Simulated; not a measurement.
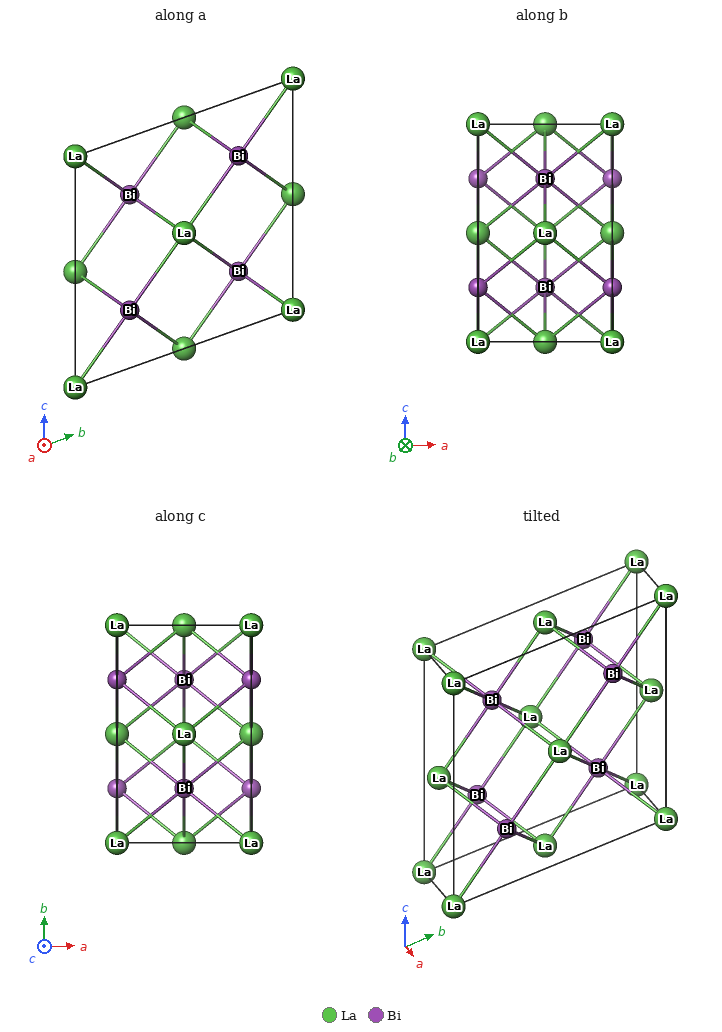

The crystal in a ball-and-stick representation, seen along the a axis, along the b axis, along the c axis and slightly off an axis. The wireframe shows the unit cell.

Lattice parameters: a = 4.658 Å, b = 8.020 Å, c = 8.020 Å, α = 70.34°, β = 89.99°, γ = 89.99°. Put a along x and b in the xy plane.

Q: Convert the drawing into a POSCAR file.

A:
```
La Bi
1.0
     4.658    0.000    0.000
     0.001    8.020    0.000
     0.001    2.698    7.553
La Bi
4 4
Direct
  0.0000 0.0000 0.0000
  0.5004 0.4999 0.0000
  0.0000 0.5000 0.5000
  0.5004 0.0000 0.5000
  0.5000 0.7499 0.2500
  0.0004 0.2500 0.2500
  0.5000 0.2499 0.7500
  0.0004 0.7500 0.7500
```

Starting structure: a structure type filled with these elements by a generator (whether the compound takes this form wasn't checked). The geometry is the end of a relaxation with the program, DFT, PBEsol, plane waves, PAW.

Cost: the PBEsol relaxation behind this (8 atoms in its input) took 16 min (wall time) on 2 threads of Arm Neoverse V1, with a peak memory of 1 GiB. The host was shared with other jobs. The program was a development build.
